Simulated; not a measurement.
# Two runs on CrTe

System: CrTe (F-43m, 2 atoms in the cell).
Method of run 1: DFT, r2SCAN, plane waves, PAW, Ueff = 4.48 eV on Cr d, spin-polarised.

The structure is a generated one, with these elements put on the sites of a known structure type; it need not be a known phase. Text and figures count atoms from 1; the logs count them from 0 in places.

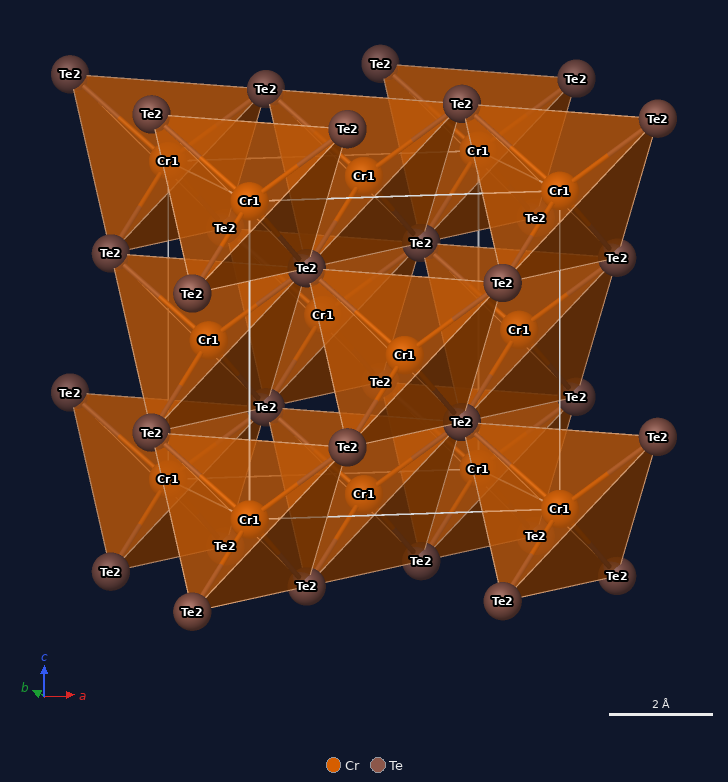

Figure 1. The structure as given in the input (polyhedral view of the cell 4 times as large as that of the calculation, set on its symmetry axes, seen slightly off an axis; polyhedra are completed across the faces of the cell; atoms are numbered from 1 in the order of the input).

### Input file, run 1
```yaml
crystal:
  lattice:
    - [0.0, 3.13554418, 3.13554418]
    - [3.13554418, 0.0, 3.13554418]
    - [3.13554418, 3.13554418, 0.0]
  atoms:
    - { symbol: Cr, position: [0.0, 0.0, 0.0], spin: 4.0 }
    - { symbol: Te, position: [0.25, 0.25, 0.25], spin: -0.4 }
kpoints:
  mp_grid: { grid: [5, 5, 5], shift: [0, 0, 0] }
magnetization:
  spin_polarized: true
scf:
  occupations: { method: tetrahedron_uncorrected }
hamiltonian:
  pseudopotentials: { kind: paw }
  xc: r2scan
  hubbard:
    projectors: all-electron-ortho-atomic
    sites: [{ species: Cr, l: d, u_eff: 4.48 }]
basis:
  ecutwfc: 500
output:
  forces: true
  stress: true
  eigenvalues: true
relax:
  max_steps: 40
  cell: {}
```

Launched with:
```bash
dft run input.yaml --threads 1 --pin off --max-ram 2560MiB --backend cpu --events-out ev --progress --plain --runs-dir out
```

Hardware: 1 thread of an Arm (aarch64) CPU, shared host.

### Output, shortened to warnings, some set-up lines, iterations and results (run 1)
```
Warning: relax: with tetrahedron occupations the Hellmann–Feynman forces and the energy need not agree along the walk (scf.occupations.method in the input reference, under Limitations); prefer a smearing scheme for the relaxation and re-run the relaxed geometry with tetrahedron occupations for the final energies/DOS
Basis set: ecut = 500 eV, 1471 PW (Γ), exchange–correlation on 144×144×144 points (64 copies of the dense FFT grid, shifted against one another)
Symmetry: 24 space group operations
k-points: 10 of 125 (time reversal used)
Initial density: superposition of atomic densities (chi_scale 0.1, normalization cell)
[...]
SCF iter   1: F=—  HF=-10375.784978 eV  |F-HF|=—  |Δ(HF+E_count)|=         —  Δρ=3.99e-2 (↑3.99e-2 ↓2.56e-2)  dr2=1.35e0  dr2_τ=2.13e-2  dr2_m=4.20e-1  M=4.000 μB ∫|m|=4.509 …
SCF iter   2: F=—  HF=-10375.986488 eV  |F-HF|=—  |Δ(HF+E_count)|=   2.02e-1  Δρ=1.97e-2 (↑1.73e-2 ↓1.97e-2)  dr2=3.46e-1  dr2_τ=1.22e-2  dr2_m=1.42e-1  M=4.000 μB ∫|m|=4.635 …
SCF iter   3: F=—  HF=-10376.183060 eV  |F-HF|=—  |Δ(HF+E_count)|=   1.97e-1  Δρ=1.47e-2 (↑9.22e-3 ↓1.47e-2)  dr2=7.55e-2  dr2_τ=5.84e-3  dr2_m=6.68e-2  M=4.000 μB ∫|m|=4.765 …
SCF iter   4: F=—  HF=-10376.411710 eV  |F-HF|=—  |Δ(HF+E_count)|=   2.29e-1  Δρ=3.44e-3 (↑3.44e-3 ↓1.92e-3)  dr2=8.44e-3  dr2_τ=2.95e-4  dr2_m=3.18e-3  M=4.000 μB ∫|m|=4.926 …
SCF iter   5: F=—  HF=-10376.454498 eV  |F-HF|=—  |Δ(HF+E_count)|=   4.28e-2  Δρ=1.77e-3 (↑1.77e-3 ↓8.39e-4)  dr2=6.21e-3  dr2_τ=1.65e-5  dr2_m=3.79e-4  M=4.000 μB ∫|m|=4.975 …
[... 70 lines ...]
SCF iter  12: F=-10376.514858 eV  HF=-10376.514858 eV  |F-HF|=5.74e-7  |Δ(HF+E_count)|=   2.89e-5  Δρ=7.45e-5 (↑7.45e-5 ↓4.26e-5)  dr2=6.13e-6  dr2_τ=1.07e-7  dr2_m=3.59e-7  …
SCF iter  13: F=-10376.514860 eV  HF=-10376.514859 eV  |F-HF|=2.93e-7  |Δ(HF+E_count)|=   9.42e-7  Δρ=3.83e-5 (↑3.83e-5 ↓2.71e-5)  dr2=1.97e-6  dr2_τ=4.13e-8  dr2_m=3.15e-8  …
SCF iter  14: F=-10376.514860 eV  HF=-10376.514860 eV  |F-HF|=1.38e-7  |Δ(HF+E_count)|=   7.54e-7  Δρ=1.14e-5 (↑1.14e-5 ↓7.38e-6)  dr2=1.33e-7  dr2_τ=3.74e-9  dr2_m=1.41e-8  …
SCF iter  15: F=-10376.514860 eV  HF=-10376.514860 eV  |F-HF|=4.90e-9  |Δ(HF+E_count)|=   1.72e-7  Δρ=5.19e-6 (↑5.19e-6 ↓4.24e-6)  dr2=4.70e-8  dr2_τ=1.11e-9  dr2_m=1.63e-9  …
SCF 1 converged in 15 iterations: F = -10376.514860 eV  dr2 = 4.70e-8
SCF converged after 12 iterations
Stability not checked: this state was not tested for a lower state beside it, because the mixer in use, unlike msr1, does not test its closes by its own steps (another_mixer; see scf.mixing.algorithm and scf.lower_state_search)
Magnetization: 4.0000 μB (17.0000 up, 13.0000 down)
Absolute magnetization: 5.0908 μB (∫|ρ↑−ρ↓|, with the PAW one-centre terms)
Spin contamination: 0.4775 ħ² per cell (⟨S²⟩ above its minimum at these occupations)
Per-site moments (μB) at R_I (Å): [(4.057471913751446, 1.1427995070617176), (-0.37345862842860306, 1.1427995070617176)]
Free energy (F): -10376.514860 eV
Harris-Foulkes:  -10376.514860 eV  (|F-HF|=3.64e-12)
Internal energy: -10376.512890 eV  (E = F + TS)
E sigma→0 (E₀):  -10376.514860 eV
Entropy (-TS):   -0.001970 eV (-0.985 meV/atom)
Fermi energy:    6.038132 eV
--- Per-component energies (eV) ---
  E_band       = -629.585023
  E_kinetic    = 522.938431
  E_local      = -3608.638889  (includes V_loc(G=0)·N_el)
  E_nonlocal   = -220.755857
  E_hartree    = 1813.051958
  E_xc         = -249.413410
  E_vxc        = -307.234299  (∫ρ·V_xc dr)
  E_hubbard    = 1.017685  (on-site DFT+U / exact-exchange correction)
  E_vhub       = -8.816151  (the Hubbard potential's part of the band-sum identity)
  E_paw        = -5898.367353  (= ΣΔE_a)
  E_vpaw       = -652.844864  (= ΣTr[D̂ρ^β])
  E_aug_tail   = 0.000190  (compensation charges beyond the density's cutoff)
  E_vtau       = 19.662498  (kinetic-family band-sum trace: ∫τ·v_τ [+ j·A + Jᵃ·Aᵃ] dr)
  E_ewald      = -2736.358174
  E_core_change = 0.012528  (= ΣΔE_core)
  E_smearing   = -0.001970  (= −TS)
  E_closure    = 0.000000  (closes the sum)
  Σ components = -10376.514860   (vs F -10376.514860, Δ=0.00e0)
--- Forces (eV/Å), atoms counted from 1 ---
  atom   1  Cr     0.00000000    -0.00000000    -0.00000000
  atom   2  Te    -0.00000000     0.00000000     0.00000000
  max |Σ_I F_I| component: 1.73e-17 eV/Å
--- Stress (GPa, compression-positive) ---
        0.002560       0.000000       0.000000
        0.000000       0.002560      -0.000000
        0.000000      -0.000000       0.002560
  P = ⅓ Tr σ = 0.0026 GPa (0.026 kbar)
--- Relaxed structure (4 steps of the walk, 4 accepted, 1 SCFs on fresh bases) ---
  F+E_penalty+E_count = -10376.51486025 eV   max|allowed force component| = 1.272e-17 eV/Å   (the final SCF, on the basis selected at the relaxed cell)
  cell:  # Å, volume = 65.4751 Å³
    - [5.2228116693157064e-34, 3.19900898439687, 3.19900898439687]
    - [3.19900898439687, -1.0915214859711405e-33, 3.19900898439687]
    - [3.19900898439687, 3.19900898439687, -1.1376982698283093e-33]
  atoms:
[...]
```

For run 2 the input was changed thus:
```diff
-  occupations: { method: tetrahedron_uncorrected }
+  occupations: { method: fermi_dirac, width: 0.085 }
```

How does run 2 compare with run 1?

The energy of run 2 (smearing taken to zero) is 43.7 meV per atom lower, which measures how much it depends on this numerical setting. The volume per atom goes from 32.74 to 32.42 Å³. The SCF takes 62 iterations over all geometry steps against 69.

### Output, shortened to warnings, some set-up lines, iterations and results (run 2)
```
Basis set: ecut = 500 eV, 1471 PW (Γ), exchange–correlation on 144×144×144 points (64 copies of the dense FFT grid, shifted against one another)
Symmetry: 24 space group operations
k-points: 10 of 125 (time reversal used)
Initial density: superposition of atomic densities (chi_scale 0.1, normalization cell)
[...]
SCF iter   1: F=—  HF=-10376.556312 eV  |F-HF|=—  |Δ(HF+E_count)|=         —  Δρ=3.54e-2 (↑1.16e-2 ↓3.54e-2)  dr2=1.59e0  dr2_τ=8.74e-3  dr2_m=1.26e-1  M=4.000 μB ∫|m|=4.563 …
SCF iter   2: F=—  HF=-10376.487201 eV  |F-HF|=—  |Δ(HF+E_count)|=   6.91e-2  Δρ=1.65e-2 (↑8.39e-3 ↓1.65e-2)  dr2=3.37e-1  dr2_τ=1.93e-3  dr2_m=4.42e-2  M=4.000 μB ∫|m|=4.800 …
SCF iter   3: F=—  HF=-10376.493905 eV  |F-HF|=—  |Δ(HF+E_count)|=   6.70e-3  Δρ=8.28e-3 (↑8.28e-3 ↓6.14e-3)  dr2=4.60e-2  dr2_τ=1.14e-3  dr2_m=1.54e-2  M=4.000 μB ∫|m|=4.934 …
SCF iter   4: F=—  HF=-10376.529749 eV  |F-HF|=—  |Δ(HF+E_count)|=   3.58e-2  Δρ=1.33e-3 (↑1.33e-3 ↓1.01e-3)  dr2=1.90e-3  dr2_τ=1.15e-4  dr2_m=1.89e-4  M=4.000 μB ∫|m|=4.975 …
SCF iter   5: F=—  HF=-10376.562453 eV  |F-HF|=—  |Δ(HF+E_count)|=   3.27e-2  Δρ=1.85e-3 (↑1.85e-3 ↓2.78e-4)  dr2=1.90e-3  dr2_τ=2.29e-5  dr2_m=5.14e-4  M=4.000 μB ∫|m|=5.003 …
[... 63 lines ...]
SCF iter  10: F=-10376.617027 eV  HF=-10376.617025 eV  |F-HF|=1.96e-6  |Δ(HF+E_count)|=   4.31e-5  Δρ=3.74e-5 (↑3.21e-5 ↓3.74e-5)  dr2=1.30e-6  dr2_τ=2.96e-8  dr2_m=1.87e-7  …
SCF iter  11: F=-10376.617028 eV  HF=-10376.617027 eV  |F-HF|=5.79e-7  |Δ(HF+E_count)|=   1.90e-6  Δρ=1.72e-5 (↑1.72e-5 ↓1.45e-5)  dr2=3.09e-7  dr2_τ=5.71e-9  dr2_m=2.35e-8  …
SCF iter  12: F=-10376.617028 eV  HF=-10376.617027 eV  |F-HF|=1.42e-7  |Δ(HF+E_count)|=   5.36e-7  Δρ=5.92e-6 (↑5.92e-6 ↓4.09e-6)  dr2=3.40e-8  dr2_τ=8.75e-10  dr2_m=1.75e-9  …
SCF iter  13: F=-10376.617028 eV  HF=-10376.617028 eV  |F-HF|=7.01e-9  |Δ(HF+E_count)|=   1.51e-7  Δρ=2.91e-6 (↑2.91e-6 ↓1.32e-6)  dr2=1.06e-8  dr2_τ=1.51e-10  dr2_m=9.87e-10 …
SCF 1 converged in 13 iterations: F = -10376.617028 eV  dr2 = 1.06e-8
SCF converged after 11 iterations
Stability not checked: this state was not tested for a lower state beside it, because the mixer in use, unlike msr1, does not test its closes by its own steps (another_mixer; see scf.mixing.algorithm and scf.lower_state_search)
Magnetization: 4.0000 μB (17.0000 up, 13.0000 down)
Absolute magnetization: 5.0904 μB (∫|ρ↑−ρ↓|, with the PAW one-centre terms)
Spin contamination: 0.4708 ħ² per cell (⟨S²⟩ above its minimum at these occupations)
Per-site moments (μB) at R_I (Å): [(4.048531401447768, 1.1391048536761819), (-0.37551306158146763, 1.1391048536761819)]
Free energy (F): -10376.617028 eV
Harris-Foulkes:  -10376.617028 eV  (|F-HF|=3.64e-12)
Internal energy: -10376.587549 eV  (E = F + TS)
E sigma→0 (E₀):  -10376.602288 eV
Entropy (-TS):   -0.029479 eV (-14.739 meV/atom)
Fermi energy:    6.195709 eV
--- Per-component energies (eV) ---
  E_band       = -626.980301
  E_kinetic    = 522.996789
  E_local      = -3593.613858  (includes V_loc(G=0)·N_el)
  E_nonlocal   = -220.801983
  E_hartree    = 1806.885986
  E_xc         = -249.486272
  E_vxc        = -307.325339  (∫ρ·V_xc dr)
  E_hubbard    = 1.020315  (on-site DFT+U / exact-exchange correction)
  E_vhub       = -8.820310  (the Hubbard potential's part of the band-sum identity)
  E_paw        = -5898.367766  (= ΣΔE_a)
  E_vpaw       = -652.840891  (= ΣTr[D̂ρ^β])
  E_aug_tail   = 0.000184  (compensation charges beyond the density's cutoff)
  E_vtau       = 19.653213  (kinetic-family band-sum trace: ∫τ·v_τ [+ j·A + Jᵃ·Aᵃ] dr)
  E_ewald      = -2745.233472
  E_core_change = 0.012528  (= ΣΔE_core)
  E_smearing   = -0.029479  (= −TS)
  E_closure    = -0.000000  (closes the sum)
  Σ components = -10376.617028   (vs F -10376.617028, Δ=0.00e0)
--- Forces (eV/Å), atoms counted from 1 ---
  atom   1  Cr     0.00000000    -0.00000000     0.00000000
  atom   2  Te    -0.00000000    -0.00000000    -0.00000000
  max |Σ_I F_I| component: 1.33e-17 eV/Å
--- Stress (GPa, compression-positive) ---
        0.009036       0.000000       0.000000
       -0.000000       0.009036      -0.000000
       -0.000000      -0.000000       0.009036
  P = ⅓ Tr σ = 0.0090 GPa (0.090 kbar)
--- Relaxed structure (4 steps of the walk, 4 accepted, 1 SCFs on fresh bases) ---
  F+E_penalty+E_count = -10376.61702765 eV   max|allowed force component| = 9.252e-18 eV/Å   (the final SCF, on the basis selected at the relaxed cell)
  cell:  # Å, volume = 64.8421 Å³
    - [-9.012439283184072e-34, 3.1886666371158934, 3.1886666371158934]
    - [3.1886666371158934, -1.875733829609689e-33, 3.1886666371158934]
    - [3.1886666371158934, 3.1886666371158934, -3.452114552286762e-33]
  atoms:
[...]
```

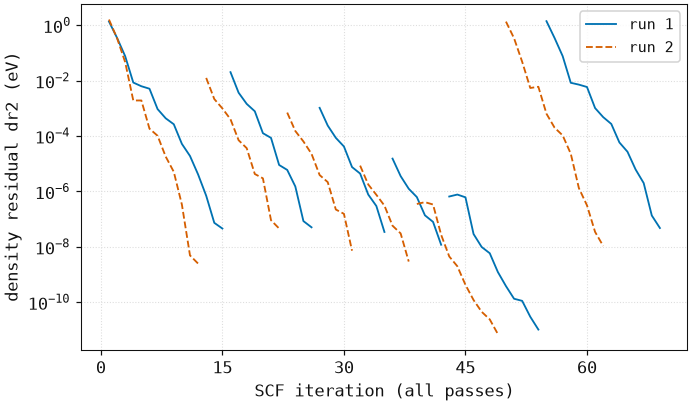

Figure 2. Convergence of the two runs: density residual dr2 against the SCF iteration. A break in a curve parts two SCF passes. Run 1 takes 69 iterations in all, and run 2 takes 62.

### The two runs side by side

| quantity | run 1 | run 2 |
| --- | --- | --- |
| outcome | converged | converged |
| free energy per atom (eV) | −5188.2574 | −5188.3085 |
| energy per atom, smearing taken to zero (eV) | −5188.2574 | −5188.3011 |
| net moment of the cell (μB) | 4.00 | 4.00 |
| absolute moment of the cell (μB) | 5.09 | 5.09 |
| pressure (GPa) | 0.00 | 0.01 |
| volume per atom (Å³) | 32.74 | 32.42 |
| largest force (eV/Å) | 0.000 | 0.000 |
| SCF iterations | 69 | 62 |
| irreducible k-points | 10 | 10 |
| wall time (shared host) | 70 s | 67 s |
